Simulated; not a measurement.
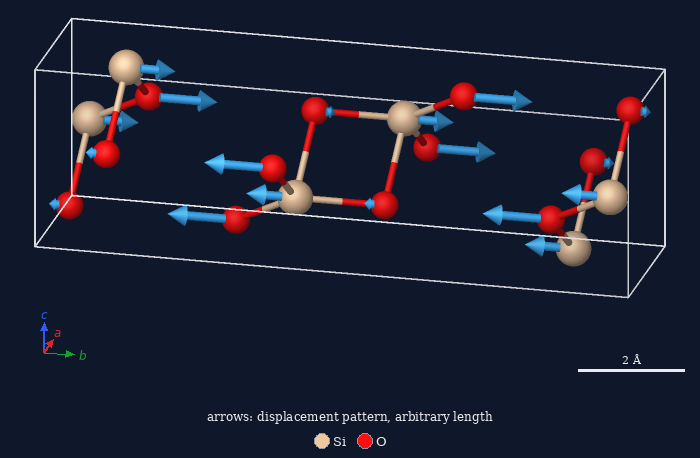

One vibrational mode of a crystal of SiO2 (a generated structure) at the zone centre. The blue arrows give the relative displacements of the atoms. The picture is a ball-and-stick view of the conventional cell (2 times the calculation's cell), seen from a free direction. Lengths and directions refer to the drawn axes.

Method: DFT PBE+D3(BJ), scalar-relativistic, plane waves, PAW.

Input file:
```yaml
crystal:
  lattice:
    - [1.4419567604, -5.7696434459, 0.0]
    - [1.4419567604, 5.7696434459, 0.0]
    - [0.0, 0.0, 3.5607085077]
  atoms:
    - { symbol: Si, position: [0.9077415808, 0.0922584192, 0.75] }
    - { symbol: Si, position: [0.0922584192, 0.9077415808, 0.25] }
    - { symbol: O, position: [0.9417993429, 0.0582006571, 0.25] }
    - { symbol: O, position: [0.3387276494, 0.6612723506, 0.75] }
    - { symbol: O, position: [0.0582006571, 0.9417993429, 0.75] }
    - { symbol: O, position: [0.6612723506, 0.3387276494, 0.25] }
basis:
  ecutwfc: 420
kpoints:
  mp_grid: { grid: [8, 8, 6] }
hamiltonian:
  xc: pbe
  dispersion: d3bj
scf:
  occupations: { method: fixed }
output:
  eigenvalues: true
phonons:
  method: dfpt
  dielectric: true
  rigid_motions: translations
  eigenvectors: true
```

Run as
```bash
dft run input.yaml --threads 1 --pin off --max-ram 2560MiB --backend cpu --events-out ev --progress --plain --runs-dir out
```

Frequencies are those without the non-analytic (LO–TO) term.

Question: What mode is this, and where does it lie in the spectrum?

Answer: This is the A_g mode at 364 cm⁻¹, optical level 5 of 15, counted from below, Raman-active by symmetry. All motion is along b; atoms of one kind move against one another, with no net shift of any sublattice; the kinetic energy is shared as O 61 %, Si 39 %.

Timing: the PBE+D3(BJ) phonon run behind this took 7.1 min of wall time on one thread of Intel Xeon Platinum 8259CL (Skylake/Cascade Lake), with a peak memory of 1.3 GiB. The host was shared, so the time is rough. The program was a development build.
